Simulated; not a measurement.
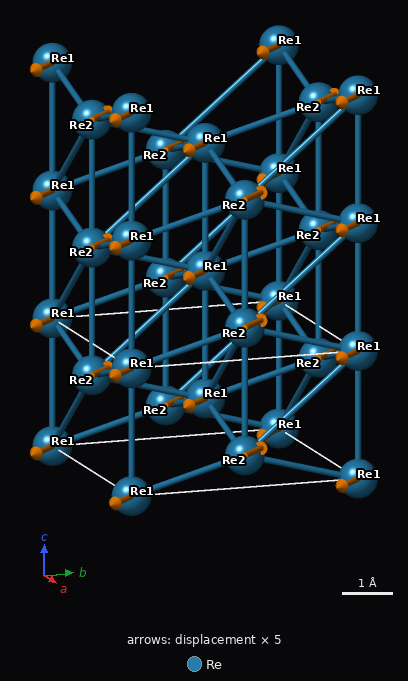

A relaxation of a crystal of Re (a generated structure, set up in I4_1/amd). The starting structure is drawn; orange arrows show the displacements (the part carried along by the change of the cell is left out), magnified 5 times.

The picture is a ball-and-stick view of the conventional cell (2 times the calculation's cell), repeated 1 × 1 × 3 with one cell outlined, seen slightly off an axis. Lengths and directions refer to the drawn axes.

Phase: beta-Sn type.

Theory: DFT, r2SCAN, plane waves (500 eV) with PAW, scalar-relativistic. (plane-wave cutoff 500 eV; k-point mesh 13 × 13 × 9; occupations fermi dirac; smearing width 0.1 eV; no spin polarisation; cell and atoms relaxed; force threshold 0.01 eV/Å; at most 60 steps)

What did the optimiser do to the structure, and how much energy did it gain?

The largest moves relative to the cell, 0.20 Å, are those of Re1 and Re2. Re2 goes along [−1 1 0]. Cell: a = b 4.837 → 5.244 Å (+8.4 %), c 2.641 → 2.759 Å (+4.5 %), α 90.0° → 105.3°, β 90.0° → 105.3°, γ 90.0° → 54.2°. Volume −4.9 %. Near-neighbour distances that change, for instance: Re1–Re1 3.666 → 2.759 Å, Re1–Re2 3.126 → 2.740 Å, Re1–Re2 (another image) 2.507 → 2.740 Å, Re1–Re1 (another image) 2.641 → 2.759 Å. New near contacts form: Re1–Re1 (3.67 → 2.76 Å), Re2–Re2 (3.67 → 2.76 Å). The space group (tolerance 0.01 Å) goes from I4_1/amd (No. 141) to P6_3/mmc (No. 194). Over 20 accepted moves (22 points after the start) the energy falls by 2.269 eV per cell of the calculation. Largest force component: 0.011 eV/Å at the start, 0.0002 eV/Å at the end. The pressure goes from 17.02 to 0.00 GPa. The SCF was repeated twice at an unchanged geometry on a basis and grid sized afresh for the cell, which shifted the energy by 0.113 eV per cell of the calculation at most.

The r2SCAN relaxation behind this (2 atoms in its input) took 13 min of wall time on one thread of Intel Xeon Platinum 8259CL (Skylake/Cascade Lake). Command: `dft run input.yaml --threads 1 --pin off --max-ram 3584MiB --backend cpu --events-out ev --progress --plain --runs-dir out`. The host was shared with other jobs. The program was a development build.
